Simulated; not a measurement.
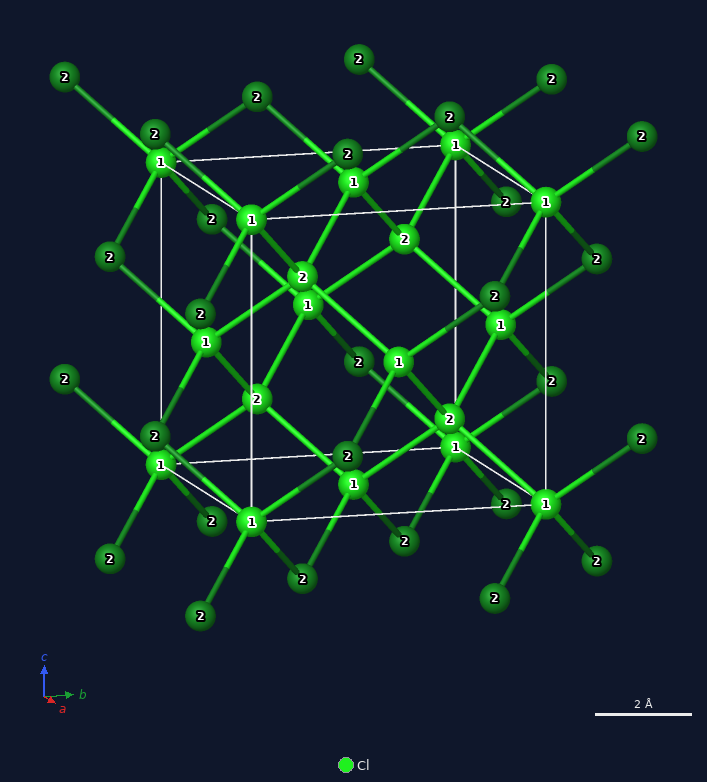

*The structure as given in the input (ball-and-stick view of the cell 4 times as large as that of the calculation, set on its symmetry axes, seen slightly off an axis; neighbours outside the cell are drawn fainter; atoms are numbered from 1 in the order of the input). An atom can appear more than once, as a periodic image.*

## Run report: Cl, single-point calculation

The run: single-point calculation of Cl (Fd-3m, 2 atoms in the cell). Method and program: DFT, PBE, all-electron LAPW, no spin polarisation.

Figures and captions count atoms from 1; the log counts them from 0 in places.

**What the program printed**
```
LAPW: plane waves up to 6.681 Å⁻¹, error target 1.0e-3 eV per atom; small_component_spin mean_spin; Cl in spheres of 1.401 Å, 15 of its electrons in bands, Dirac shells [] (how accurate: hamiltonian.pseudopotentials.lapw.basis_error, Limitations)
Engine: dft, x86_64-unknown-linux-gnu
Pseudopotentials: kind: all_electron
Pseudopotential: Cl, LAPW, valence charge 15, lapw/all_electron/scalar/gaussian/Cl, Koelling and Harmon's equation, gaussian nucleus
Functional definition: PBE
  parameter kappa = 0.804
  parameter beta = 0.06672455060314922
  exchange = pbe_x(kappa = kappa, mu = beta*pi^2/3)
  correlation = pbe_c(beta = beta)
Crystal: 2 atoms, lattice volume = 67.802 Å³
Basis set: ecut = 170.062694927191 eV, 331 PW (Γ), exchange–correlation at level 2
Bands: 19, of which v1, the nominal top of the filled ones, is band 15 counted from 1 (14 counted from 0)
Symmetry: 48 space group operations
Space group: Fd-3m (ITA 227), of the structure as read, at distance tolerance 4.1e-5 Å
k-points: 256 of 8000
Non-local potential: Cl, projectors of the file, none
Initial density: superposition of atomic densities (chi_scale 0.1, normalization cell)
Initial wavefunctions: plane waves of lowest kinetic energy (no species holds an atomic orbital)
Functional: x = pbe(κ = 0.804, μ = 0.2195149727645171), c = pbe(β = 0.06672455060314922)
iter 1 solved again at ethr=7.19e-6 eV; its pass at ethr=1.00e-1 eV (dr2=2.16e-3 eV) is discarded
SCF iter   1: F=—  HF=-25114.443382 eV  |F-HF|=—  |Δ(HF+E_count)|=         —  Δρ=1.93e-3  dr2=2.11e-3  ethr=7.19e-6  ⟨swp⟩=3.9  Hψ=35044  notcnv=0
preconditioner: auto → LDOS  [metal: Δε(μ)=0.002 eV  Ē_g=12.347 eV  σ=0.080 eV  W_gap=0.01  n_scr=14 (ndim 8)  ℏωp=16.9 eV  f_vac=0.336  D(μ)=5.20/eV (n_scr^D=58)  β=0.7 kept]
SCF iter   2: F=—  HF=-25114.444483 eV  |F-HF|=—  |Δ(HF+E_count)|=   1.10e-3  Δρ=6.87e-4  dr2=2.48e-4  ethr=7.03e-6  ⟨swp⟩=2.0  Hψ=14080  notcnv=0  κ⁻¹=1.0e0(r=1)
iter 3 solved again at ethr=1.31e-8 eV; its pass at ethr=8.26e-7 eV (dr2=3.94e-6 eV) is discarded
SCF iter   3: F=—  HF=-25114.444768 eV  |F-HF|=—  |Δ(HF+E_count)|=   2.85e-4  Δρ=1.09e-4  dr2=3.96e-6  ethr=1.31e-8  ⟨swp⟩=2.0  Hψ=24064  notcnv=0  κ⁻¹=6.0e-3(r=2)
SCF iter   4: F=—  HF=-25114.444813 eV  |F-HF|=—  |Δ(HF+E_count)|=   4.52e-5  Δρ=2.51e-5  dr2=1.86e-7  ethr=1.31e-8  ⟨swp⟩=3.0  Hψ=15912  notcnv=0  κ⁻¹=1.9e-4(r=3)
SCF iter   5: F=-25114.444814 eV  HF=-25114.444814 eV  |F-HF|=5.49e-9  |Δ(HF+E_count)|=   1.19e-6  Δρ=2.92e-6  dr2=6.08e-9  ethr=6.21e-10  ⟨swp⟩=3.0  Hψ=16087  notcnv=0
SCF 1 converged in 5 iterations: F = -25114.444814 eV  dr2 = 6.08e-9
SCF converged after 5 iterations
Stability not checked: this state was not tested for a lower state beside it, because the mixer in use, unlike msr1, does not test its closes by its own steps (another_mixer; see scf.mixing.algorithm and scf.lower_state_search)
Free energy (F): -25114.444814 eV
Harris-Foulkes:  -25114.444814 eV  (|F-HF|=5.49e-9)
Internal energy: -25114.337791 eV  (E = F + TS)
E sigma→0 (E₀):  -25114.391303 eV
Entropy (-TS):   -0.107023 eV (-53.511 meV/atom)
Fermi energy:    -0.044729 eV
--- Per-component energies (eV) ---
  E_band       = -3277.386087
  E_kinetic    = 25244.253175
  E_xc         = -1529.917605
  E_electrostatic = -48828.673361  (all electrons and nuclei)
  E_smearing   = -0.107023  (= −TS)
  E_closure    = 0.000000  (closes the sum)
  E_atoms      = -25112.453095  (free atoms, spherical and without spin; not in F)
  Σ components = -25114.444814   (vs F -25114.444814, Δ=0.00e0)
  Basis errors (estimates in eV, not in F): energy 4.2e-4 per atom: plane waves 4.1e-4 (2.5e-4 summed), levels above the bands 5.1e-57, relativity 2.9e-8, radial functions 8.1e-6, core shells 1.5e-16; eigenvalues (radial functions only) 6.2e-4; not estimated: angular momenta, meshes, grids; target (lapw.basis_error) 1.0e-3; muffin-tin radii Cl 1.401 Å
--- Forces (eV/Å), atoms counted from 1 ---
  atom   1  Cl     0.00000000     0.00000000     0.00000000
  atom   2  Cl     0.00000000    -0.00000000     0.00000000
  max |Σ_I F_I| component: 1.27e-17 eV/Å
--- Stress (GPa, compression-positive) ---
        0.004005       0.000000       0.000000
        0.000000       0.004005      -0.000000
        0.000000      -0.000000       0.004005
  P = ⅓ Tr σ = 0.0040 GPa (0.040 kbar)
--- Band table (eV; the first three rows and the last of 256) ---
  k-point 0: bands = ["-245.8504", "-245.8504", "-184.7786", "-184.7786", "-184.7786", "-184.7786", "-184.7786", "-184.7786", "-15.0841", "-12.7226", "-2.7009", "-2.7009", "-2.7009", "-0.8699", "-0.8699", "-0.8699", "6.3993", "10.3913", "10.3913"]
  k-point 1: bands = ["-245.8504", "-245.8504", "-184.7786", "-184.7786", "-184.7786", "-184.7786", "-184.7786", "-184.7786", "-15.0748", "-12.7361", "-2.7134", "-2.7134", "-2.7107", "-0.8597", "-0.8539", "-0.8539", "6.4500", "10.3355", "10.3355"]
  k-point 2: bands = ["-245.8504", "-245.8504", "-184.7786", "-184.7786", "-184.7786", "-184.7786", "-184.7786", "-184.7786", "-15.0472", "-12.7758", "-2.7482", "-2.7482", "-2.7402", "-0.8277", "-0.8088", "-0.8088", "6.5967", "10.2101", "10.2101"]
  k-point 255: bands = ["-245.8504", "-245.8504", "-184.7786", "-184.7786", "-184.7786", "-184.7786", "-184.7786", "-184.7786", "-14.0097", "-14.0097", "-3.6058", "-3.6058", "-1.6125", "-1.6125", "0.1858", "0.1858", "8.1925", "8.1925", "11.6256"]
```

This output came from the following input.

**Input file**
```yaml
crystal:
  lattice:
    - [0.0, 3.2364663573, 3.2364663573]
    - [3.2364663573, 0.0, 3.2364663573]
    - [3.2364663573, 3.2364663573, 0.0]
  atoms:
    - { symbol: Cl, position: [0.0, 0.0, 0.0] }
    - { symbol: Cl, position: [0.25, 0.25, 0.25] }
kpoints:
  mp_grid: { grid: [20, 20, 20] }
scf:
  occupations: { method: fermi_dirac, width: 0.08 }
  mixing: { algorithm: anderson, beta: 0.7 }
hamiltonian:
  xc: pbe
  pseudopotentials: { kind: all_electron, lapw: { basis_error: 0.001 } }
output:
  forces: true
  stress: true
  eigenvalues: true
```

Launched with:
```bash
dft run input.yaml --threads 1 --pin off --max-ram 2048MiB --backend cpu --events-out ev --progress --plain --runs-dir out
```

**Key numbers**

```json
{"quantity": "outcome", "value": "converged"}
{"quantity": "space group (tolerance 0.01 Å)", "value": "Fd-3m (227)"}
{"quantity": "electrons in bands", "value": "30"}
{"quantity": "free energy", "value": "−25114.4448 eV"}
{"quantity": "Fermi energy", "value": "−0.045 eV"}
{"quantity": "pressure", "value": "0.00 GPa"}
{"quantity": "largest force (length of the vector)", "value": "under 0.001 eV/Å"}
{"quantity": "hardware", "value": "1 thread of Intel Xeon (Granite Rapids), 12 GiB of memory available, shared host"}
{"quantity": "wall time", "value": "14 s"}
{"quantity": "peak memory", "value": "0.53 GiB"}
```

**Remarks**

Settings noted for this run: scf.mixing.algorithm = "anderson", scf.mixing.beta = 0.7.
